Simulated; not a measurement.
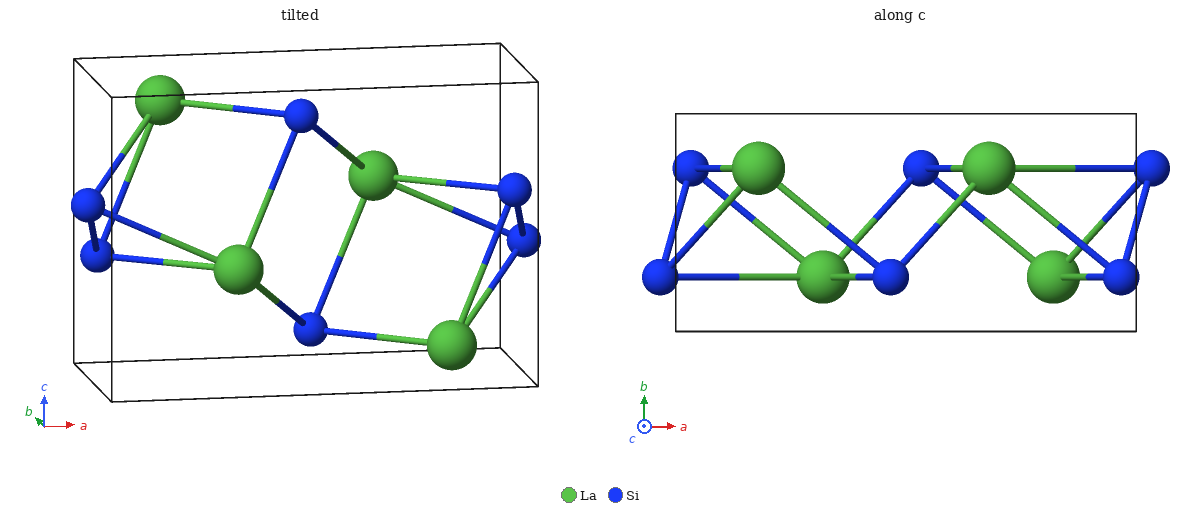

Structure drawing (ball-and-stick), viewed slightly off an axis and along the c axis. The parallelepiped is the conventional unit cell. Cell: a = 8.49 Å, b = 4.01 Å, c = 6.07 Å, α = 90.00°, β = 90.00°, γ = 90.00°.

The structure was taken from a structure type known for this compound. Earlier steps of the study may have refined or changed the cell and positions. A calculation with the program used it as input.

Summary of the structure:

Answer. The stoichiometry is LaSi. Space group: Pnma (No. 62). Lattice: primitive orthorhombic. Counting shared atoms by their share gives 4 La, 4 Si, or 8 atoms. La is linked to seven Si at about 3.2 to 3.3 Å. Each Si atom is coordinated by seven La and two Si (about 3.2 to 3.3 Å to La, 2.5 Å to Si). The bonds build a three-dimensional framework.

All computed values are from the program, DFT r2SCAN, scalar-relativistic, plane waves, PAW. Settings: an energy cutoff of 500 eV, k-points on a 4×8×6 grid, Gaussian smearing of 0.05 eV, no spin polarisation.

What does the calculation say: metal or gapped?

Answer. No gap: in this calculation bands cross the Fermi level.

Give the Bader charge of each element.

Answer. La +1.22 e; Si -1.22 e.

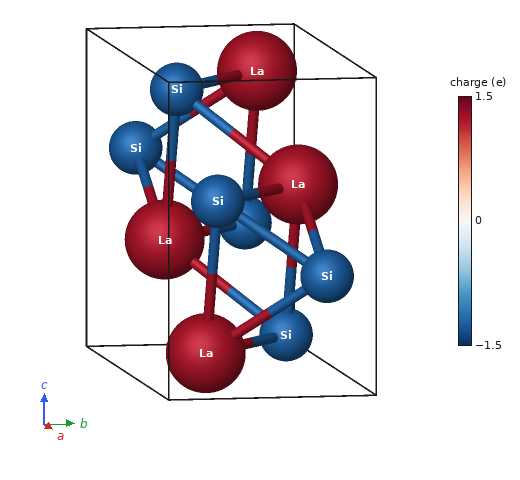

The atoms coloured by those charges. The run's cell of 8 atoms is drawn, so axes and origin can differ from the first picture.

Do the forces and the stress vanish for this geometry?

Answer. Yes. The largest force is 0.01 eV/Å. The pressure is 0.0 GPa, close to zero.

The r2SCAN single point behind this (8 atoms in its input) took 31 s of wall time on 4 threads of AMD EPYC 9R45 (Zen 5), with a peak memory of 2.1 GiB. The command was `dft run input.yaml --threads 4 --pin off --max-ram 8192MiB --backend cpu --events-out ev --progress --plain --runs-dir out`. The host was shared with other jobs. The program was a development build.
